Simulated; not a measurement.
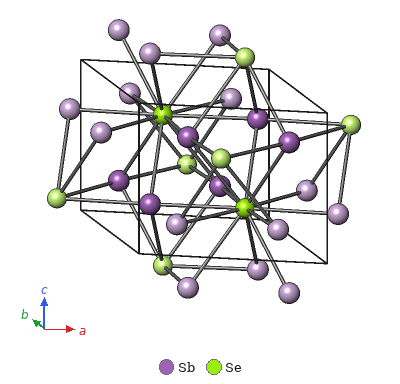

Shown here is a ball-and-stick view of the crystal, taken slightly off an axis. One conventional unit cell is framed, with atoms on its boundary repeated. The bonded neighbours beyond the faces are included, in fainter colours. Cell: a = 6.74 Å, b = 6.74 Å, c = 5.43 Å, α = 90.00°, β = 90.00°, γ = 120.00°.

Its origin is a structure type filled with these elements by a generator (whether the compound takes this form wasn't checked). Earlier steps of the study may have refined or changed the cell and positions. It was run through an electronic-structure code as a DFT input.

Q: Describe the arrangement of the atoms.

A: The stoichiometry is Sb3Se. The structure has P6_3/mmc (No. 194) symmetry and a primitive hexagonal lattice. The cell has 8 atoms, namely 6 Sb, 2 Se. The Se atoms are each bonded to twelve Sb in an anticuboctahedral arrangement at about 3.4 Å. The bonds build a three-dimensional framework.

Calculation details: unnamed code, DFT PBE, scalar-relativistic, plane waves, PAW; plane waves up to 420 eV, k-points on a 6×6×8 grid, Gaussian smearing of 0.1 eV, no spin polarisation.

Q: What is the electronic character?

A: No gap: in this calculation bands cross the Fermi level.

Q: What charge does Bader's analysis assign to each element?

A: Sb +0.21 e; Se -0.62 e.

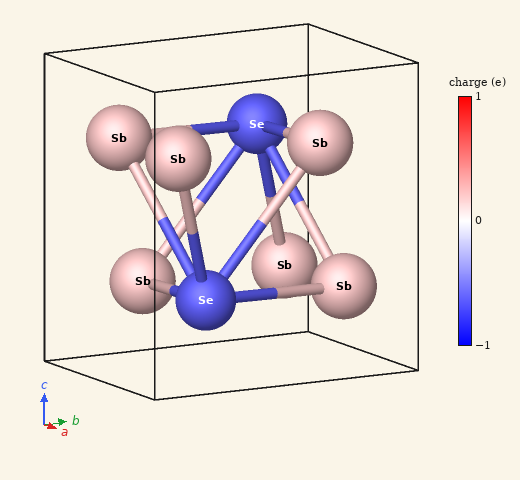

The atoms coloured by those charges. The run's cell of 8 atoms is drawn.

Q: Does the calculation find this structure at rest?

A: Yes. All forces vanish to within 0.01 eV/Å. The pressure is 0.0 GPa, close to zero.

Time and hardware: the PBE single point behind this (8 atoms in its input) needed 3.9 min of wall time on one thread of Arm Neoverse V1, with a peak memory of 1.3 GiB. Command: `dft run input.yaml --threads 1 --pin off --max-ram 2560MiB --backend cpu --events-out ev --progress --plain --runs-dir out`. The host was shared, and the program was a development build.
